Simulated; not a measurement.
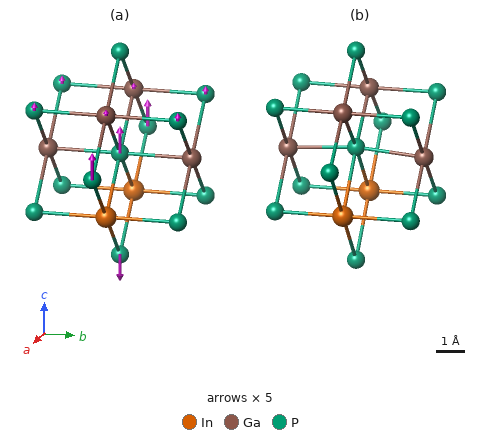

The structure of crystalline InGa5P6 (a generated structure, set up in Pmmm) (coarse preliminary run) before (left) and after (right) a relaxation, at one scale. The purple arrows give the displacements (the part carried along by the change of the cell is left out), magnified 5 times.

Style: ball-and-stick. Shown: the atoms within 4.2 Å of the atom that moves most (axes of the cell of the calculation), slightly off an axis.

All numbers below come from an electronic-structure code, DFT PBE, scalar-relativistic, plane waves, PAW. Set-up: plane-wave cutoff 420 eV; k-point mesh 4 × 4 × 2; occupations gaussian; smearing width 0.1 eV; no spin polarisation; cell and atoms relaxed; force threshold 0.04 eV/Å; at most 70 steps.

**Summarise the run.**

The energy falls by 0.735 eV per cell of the calculation in 5 accepted moves (8 points after the start). The largest force component goes from 0.7 to 0.021 eV/Å. The pressure goes from −6.38 to −0.03 GPa. The line search rejected the trial steps at points 5, 6 of the run, counted from 0. At 1 point the geometry stayed and the basis and grid were re-selected for the new cell (energy shift of 5.3 meV per cell of the calculation at most each time). The largest moves relative to the cell, 0.20 Å, are those of P atoms. By element the largest moves are P 0.20 Å, Ga 0.05 Å. In stays in place. The drawn cell changes as follows: a 3.831 → 3.644 Å (−4.9 %), b 5.417 → 5.121 Å (−5.5 %), c 11.492 → 11.540 Å (+0.4 %); the volume changes by −9.7 %. Some distances before and after: Ga–P 2.709 → 2.537 Å, In–P 2.709 → 2.561 Å, Ga–P 2.709 → 2.561 Å, Ga–P 2.709 → 2.616 Å. Among the angles between lasting bonds that change: Ga–P–Ga 180.0° → 171.2°, P–Ga–P 180.0° → 171.2°, P–In–P 90.0° → 98.8°. The space group stays Pmmm (No. 47).

Limits of the set-up: the k-point mesh may be coarse for a cell with partly filled bands.

Timing: the PBE cell relaxation behind this (12 atoms in its input) took 6 min of wall time on one thread of Intel Xeon at 2.5 GHz (Skylake/Cascade Lake), with a peak memory of 0.64 GiB. Launch command: `dft run input.yaml --threads 1 --pin off --max-ram 2560MiB --backend cpu --events-out ev --progress --plain --runs-dir out`. The host was shared, so the time is rough. The program was a development build.
